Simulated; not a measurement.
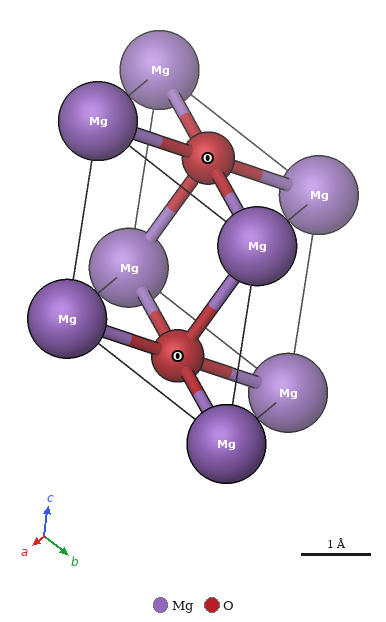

**Figure 1.** The input geometry (ball-and-stick view of the reduced cell, seen slightly off an axis). Near neighbours in the crystal (not all of them lie inside the picture): Mg has 6 O at 2.10 to 2.14 Å; O has 6 Mg at 2.10 to 2.14 Å.

# MgO: band-structure calculation

System: MgO (I4/mmm, 2 atoms in the cell).
Method: DFT, PBE, plane waves, PAW, no spin polarisation.

The structure was built on a prototype by a generator. The geometry comes from this level: r2SCAN (a point of a series of strains). It belongs to a series of runs on one base structure; here: uniaxial_z strain +2.0%.

The program's output
```
scf.n_extra_bands = 4 over 8 filled bands (N_el = 16.0): the run solves 12 bands
Engine: dft, x86_64-unknown-linux-gnu
Pseudopotentials: kind: paw
Pseudopotential: Mg, paw, valence charge 10, recommended cutoff 420 eV (normal), Mg.paw
Pseudopotential: O, paw, valence charge 6, recommended cutoff 420 eV (normal), O.paw
Functional definition: PBE
  parameter kappa = 0.804
  parameter beta = 0.06672455060314922
  exchange = pbe_x(kappa = kappa, mu = beta*pi^2/3)
  correlation = pbe_c(beta = beta)
Crystal: 2 atoms, lattice volume = 18.951 Å³
Basis set: ecut = 420 eV, 347 PW (Γ), exchange–correlation on 48×48×40 points (8 copies of the dense FFT grid, shifted against one another)
Bands: 12, of which v1, the nominal top of the filled ones, is band 8 counted from 1 (7 counted from 0)
Symmetry: 16 space group operations
Space group: I4/mmm (ITA 139), of the structure as read, at distance tolerance 2.7e-5 Å
k-points: 102 of 1000
Non-local potential: Mg, projectors of the file, l = 0: 3, l = 1: 2, l = 2: 1
Non-local potential: O, projectors of the file, l = 0: 2, l = 1: 2, l = 2: 1
PAW form: soft (Blöchl's): semilocal exchange-correlation on the pseudo side does not see the compensation charge
PAW one-centre angular grid: Mg, 110 points (default); XC on 64 Gauss nodes
PAW one-centre angular grid: O, 110 points (default); XC on 64 Gauss nodes
Initial density: superposition of atomic densities (neutral atoms: chi_scale 0, normalization atom), corrected by the library's trained network
Initial wavefunctions: pseudopotential atomic-orbital guess
Functional: x = pbe(κ = 0.804, μ = 0.2195149727645171), c = pbe(β = 0.06672455060314922)
SCF iter   1: F=—  HF=-2494.133226 eV  |F-HF|=—  |Δ(HF+E_count)|=         —  Δρ=6.10e-4  dr2=1.79e-5  ethr=1.77e-3  ⟨swp⟩=6.0  Hψ=7249  notcnv=0
preconditioner: auto → none  [insulator: Δε(μ)=4.576 eV  Ē_g=18.377 eV  σ=0.020 eV  W_gap=1.00  n_scr=8 (ndim 8)  ℏωp=24.1 eV  f_vac=0.000  D(μ)=0.00/eV (n_scr^D=0)  ε∞_Penn≈2.7]
SCF iter   2: F=—  HF=-2494.133873 eV  |F-HF|=—  |Δ(HF+E_count)|=   6.47e-4  Δρ=3.83e-4  dr2=1.17e-5  ethr=1.12e-7  ⟨swp⟩=3.0  Hψ=3355  notcnv=0
SCF iter   3: F=—  HF=-2494.133892 eV  |F-HF|=—  |Δ(HF+E_count)|=   1.92e-5  Δρ=2.20e-4  dr2=3.10e-6  ethr=7.29e-8  ⟨swp⟩=1.6  Hψ=1445  notcnv=0
SCF iter   4: F=—  HF=-2494.133911 eV  |F-HF|=—  |Δ(HF+E_count)|=   1.84e-5  Δρ=4.04e-5  dr2=1.71e-7  ethr=1.94e-8  ⟨swp⟩=2.0  Hψ=1665  notcnv=0
iter 5 did not close the SCF: its close was put off for the readings that it lacked (scf_convergence_deferred on its scf_iter line)
SCF iter   5: F=-2494.133911 eV  HF=-2494.133911 eV  |F-HF|=1.41e-8  |Δ(HF+E_count)|=   7.53e-9  Δρ=1.09e-5  dr2=1.33e-8  ethr=1.07e-9  ⟨swp⟩=2.2  Hψ=1789  notcnv=0
SCF iter   6: F=-2494.133911 eV  HF=-2494.133911 eV  |F-HF|=3.77e-9  |Δ(HF+E_count)|=   4.62e-9  Δρ=5.41e-6  dr2=3.75e-9  ethr=8.31e-11  ⟨swp⟩=4.8  Hψ=6178  notcnv=0
SCF 1 converged in 6 iterations: F = -2494.133911 eV  dr2 = 3.75e-9
  greatest PAW one-centre occupation: 1.000 electrons in one spin orbital (limit 2), on the Mg atom at site 0 (counted from 0), in its partial waves of l = 0
NSCF: frozen V_eff on 6 k-points
SCF converged after 6 iterations
Free energy (F): -2494.133911 eV
Harris-Foulkes:  -2494.133911 eV  (|F-HF|=3.77e-9)
Internal energy: -2494.133911 eV  (E = F + TS)
E sigma→0 (E₀):  -2494.133911 eV
Fermi energy:    10.276869 eV
--- Per-component energies (eV) ---
  E_band       = -295.506484
  E_kinetic    = 255.452298
  E_local      = -1611.732457  (includes V_loc(G=0)·N_el)
  E_nonlocal   = 142.788208
  E_hartree    = 557.716727
  E_xc         = -105.165085
  E_vxc        = -134.760550  (∫ρ·V_xc dr)
  E_paw        = -450.112986  (= ΣΔE_a)
  E_vpaw       = -62.688497  (= ΣTr[D̂ρ^β])
  E_aug_tail   = 0.002491  (compensation charges beyond the density's cutoff)
  E_ewald      = -1283.083106
  E_smearing   = -0.000000  (= −TS)
  E_closure    = -0.000000  (closes the sum)
  Σ components = -2494.133911   (vs F -2494.133911, Δ=0.00e0)
--- Forces (eV/Å), atoms counted from 1 ---
  atom   1  Mg    -0.00000000    -0.00000000    -0.00000000
  atom   2  O      0.00000000     0.00000000    -0.00000000
  max |Σ_I F_I| component: 1.22e-29 eV/Å
--- Stress (GPa, compression-positive) ---
        3.712971       0.000000       0.000000
        0.000000       3.712971       0.000000
        0.000000       0.000000      -0.004173
  P = ⅓ Tr σ = 2.4739 GPa (24.739 kbar)
--- Band table (eV; the first three rows and the last of 102) ---
  k-point 0: bands = ["-64.3866", "-31.1170", "-31.1055", "-31.1055", "-9.2227", "7.9438", "7.9438", "7.9851", "12.5613", "23.5646", "23.7709", "23.7709"]
  k-point 1: bands = ["-64.3858", "-31.1211", "-31.1102", "-31.1061", "-9.1163", "7.3098", "7.8820", "7.9029", "13.1901", "22.4485", "23.8607", "24.0097"]
  k-point 2: bands = ["-64.3838", "-31.1387", "-31.1155", "-31.1079", "-8.8247", "6.0072", "7.7248", "7.7266", "14.3875", "20.9302", "24.2852", "24.5125"]
  k-point 101: bands = ["-64.3764", "-31.1851", "-31.1310", "-31.1310", "-7.7627", "3.9206", "6.6939", "6.6939", "17.2244", "17.8188", "20.7413", "26.8959"]
```

File v_z.tsv
```
# z_ang	v_es[eV]	v_tot[eV]
# format = dft-planar-average/11
# xc	pbe
# density_cutoff_ev	1680
# datasets	Mg=:simpson_from_first_knot:soft	O=:simpson_from_first_knot:soft
# lattice	0.000000000	2.102167415	2.144210764
# lattice	2.102167415	0.000000000	2.144210764
# lattice	2.102167415	2.102167415	0.000000000
# sites	2
# site	12	0.000000000	0.000000000	0.000000000
# site	8	2.102167415	2.102167415	2.144210764
0.000000	-2.602048e0	-1.219691e1
0.148646	-1.984820e0	-1.161986e1
0.297291	-2.836277e-1	-1.002015e1
0.445937	2.076265e0	-7.804733e0
0.594583	4.450771e0	-5.613235e0
0.743228	5.691747e0	-4.657297e0
0.891874	5.670678e0	-5.102473e0
1.040520	5.106475e0	-6.148416e0
1.189165	4.376936e0	-7.353699e0
1.337811	3.796178e0	-8.276441e0
1.486457	3.576947e0	-8.604749e0
1.635103	3.796178e0	-8.276441e0
1.783748	4.376936e0	-7.353699e0
1.932394	5.106475e0	-6.148416e0
2.081040	5.670678e0	-5.102473e0
2.229685	5.691747e0	-4.657297e0
2.378331	4.450771e0	-5.613235e0
2.526977	2.076265e0	-7.804733e0
2.675622	-2.836277e-1	-1.002015e1
2.824268	-1.984820e0	-1.161986e1
```

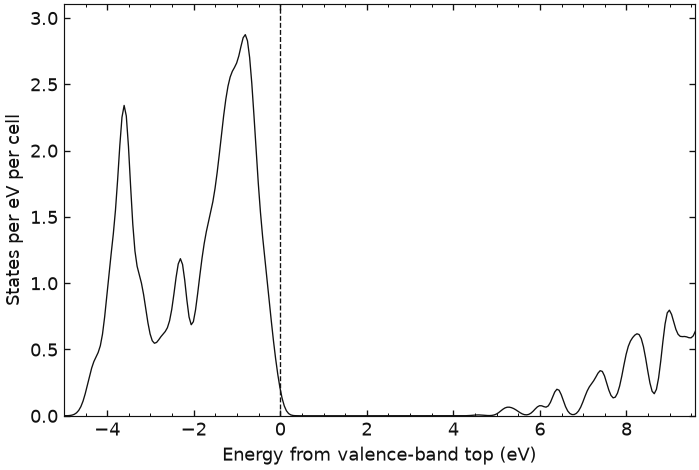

**Figure 2.** Density of states (the curve is built from the levels of the k mesh with Gaussians 0.3 eV wide, which also blur the band edges), with energies from the valence-band top. There is a gap of 4.58 eV on the k-point mesh. Small ripples come from the finite k-point mesh.

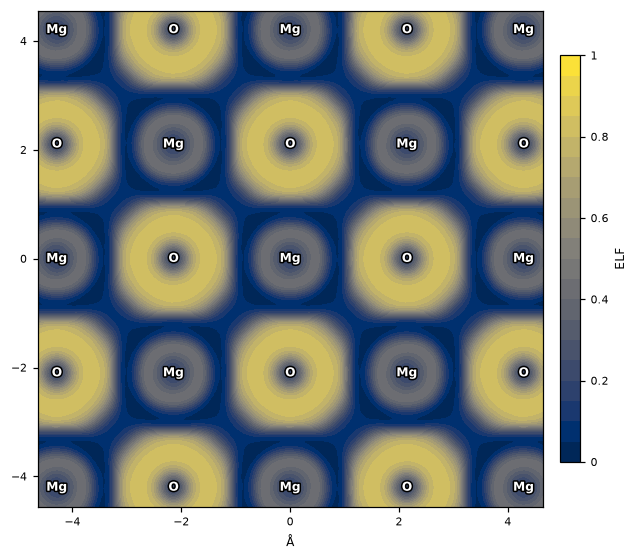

**Figure 3.** Electron localisation function on the (110) plane of the conventional cell. The section cuts through Mg and O sites. Mg–O (2.14 Å): the ELF is about 0.30 at the midpoint, which marks two separate closed shells. The fields are those of the smooth PAW valence density.

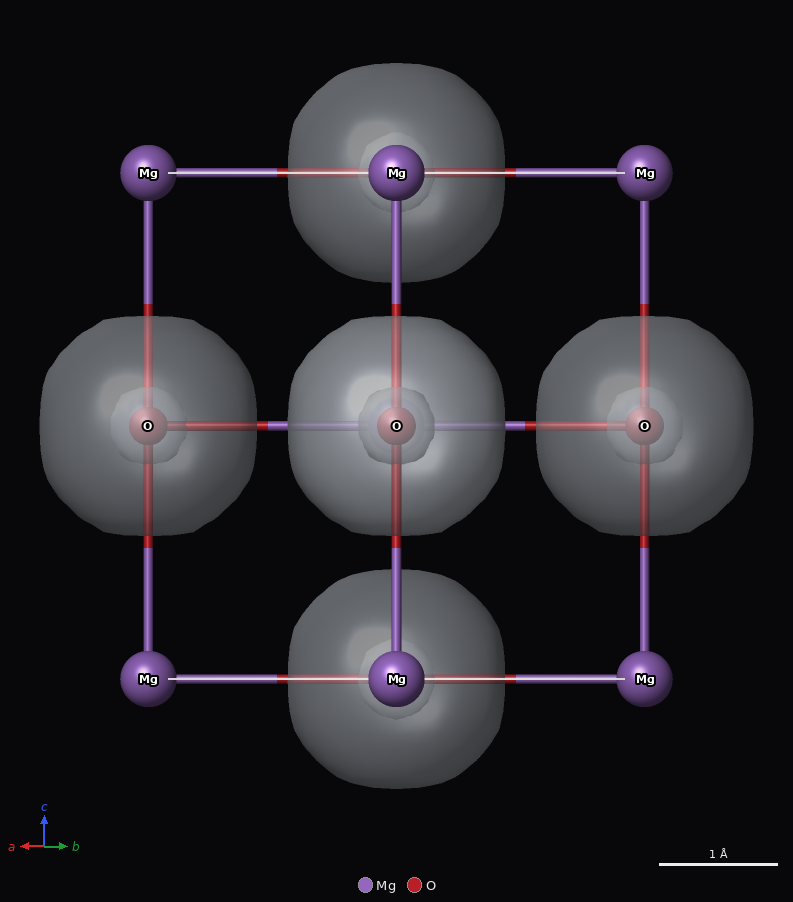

**Figure 4.** Isosurface of the electron localisation function at 0.65 (grey), seen along [110]. Core shells and regions of very low density are left out. Sticks mark near contacts. The outline is the cell set on symmetry axes. Values along some short contacts: Mg–O (2.14 Å): the ELF is about 0.30 at the midpoint (two separate closed shells).

The run was set up as follows.

Input
```yaml
crystal:
  lattice:
    - [0.0, 2.1021674155, 2.1442107638]
    - [2.1021674155, 0.0, 2.1442107638]
    - [2.1021674155, 2.1021674155, 0.0]
  atoms:
    - { symbol: Mg, position: [0.0, 0.0, 0.0] }
    - { symbol: O, position: [0.5, 0.5, 0.5] }
kpoints:
  mp_grid: { grid: [10, 10, 10] }
  band_path:
    path:
      - [0.0, 0.0, 0.0]
      - [0.5, 0.0, 0.5]
      - [0.625, 0.25, 0.625]
      - [0.375, 0.375, 0.75]
      - [0.5, 0.5, 0.5]
      - [0.5, 0.25, 0.75]
    npoints: 1
hamiltonian:
  xc: pbe
scf:
  occupations: { method: fermi_dirac, width: 0.02 }
  n_extra_bands: 4
output:
  forces: true
  stress: true
  eigenvalues: true
  write_density: true
  write_potential: true
  elf: true
  volumetric_format: npy
```

Launched with:
```bash
dft run input.yaml --threads 2 --pin off --max-ram 29491MiB --backend cpu --events-out ev --progress --plain --runs-dir out
```

Key numbers

| quantity | value |
| --- | --- |
| outcome | converged |
| space group (tolerance 0.01 Å) | I4/mmm (139) |
| electrons treated | 16 |
| free energy | −2494.1339 eV |
| Fermi energy | 10.277 eV |
| gap on the k-point mesh | 4.58 eV |
| pressure | 2.47 GPa |
| largest force (length of the vector) | under 0.001 eV/Å |
| hardware | 2 threads of AMD EPYC (Zen 3), 1656 GiB of memory available, shared host |
| wall time | 0.92 s (CPU time 1.6 s) |
| peak memory | 0.3 GiB |
